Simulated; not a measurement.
The compound is YbBrO (space group P4/nmm, No. 129), taken as the end point of a relaxation with DFT, PAW plane waves, r2scan; the starting structure was generated, so it need not be a known form of this composition.

```yaml
crystal:
  lattice:
    - [3.76018, 0.00000, 0.00000]
    - [0.00000, 3.76018, 0.00000]
    - [0.00000, 0.00000, 8.65643]
  atoms:
    - { symbol: Yb, position: [0.00000, 0.50000, 0.13085] }
    - { symbol: Yb, position: [0.50000, 0.00000, 0.86915] }
    - { symbol: O, position: [0.00000, 0.00000, 0.00000] }
    - { symbol: O, position: [0.50000, 0.50000, 0.00000] }
    - { symbol: Br, position: [0.00000, 0.50000, 0.67905] }
    - { symbol: Br, position: [0.50000, 0.00000, 0.32095] }
```

Bonds are taken as Br–Yb below 3.5 Å and O–Yb below 2.5 Å; no other contact counts. The graph is simplified in the usual way: terminal and isolated atoms are pruned, two-connected atoms become edges.

What net does this leave?

The result is a trinodal (4,4,8)-connected, two-periodic (layers) net: O is a 4-connected node; Br is a 4-connected node; Yb is an 8-connected node, in the ratio 1:1:1. The layers lie parallel to (001).

```csv
node,links,point symbol,coordination sequence
O,4,4^6,4 20 20 56 36 88 52 120 68 152
Br,4,4^4.6^2,4 20 21 60 36 88 52 120 68 152
Yb,8,4^16.6^12,8 12 41 28 72 44 104 60 136 76
```

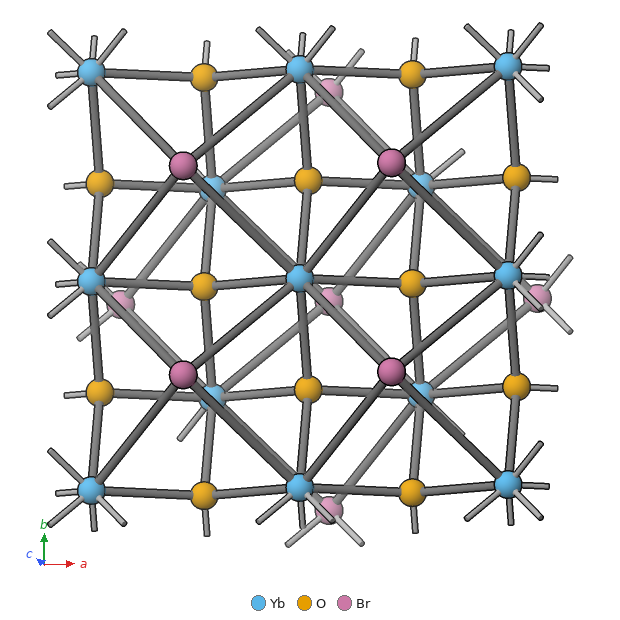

Nodes are coloured by element. One layer is drawn. Edges to nodes outside the piece are drawn as stubs.

Run time: the run behind this (6 atoms in its input) took 7.6 min of wall time on 2 threads of Arm Neoverse V1, with a peak memory of 0.87 GiB. The command was `dft run input.yaml --threads 2 --pin off --max-ram 4096MiB --backend cpu --events-out ev --progress --plain --runs-dir out`. The host was shared, so the time is rough. The program was a development build.
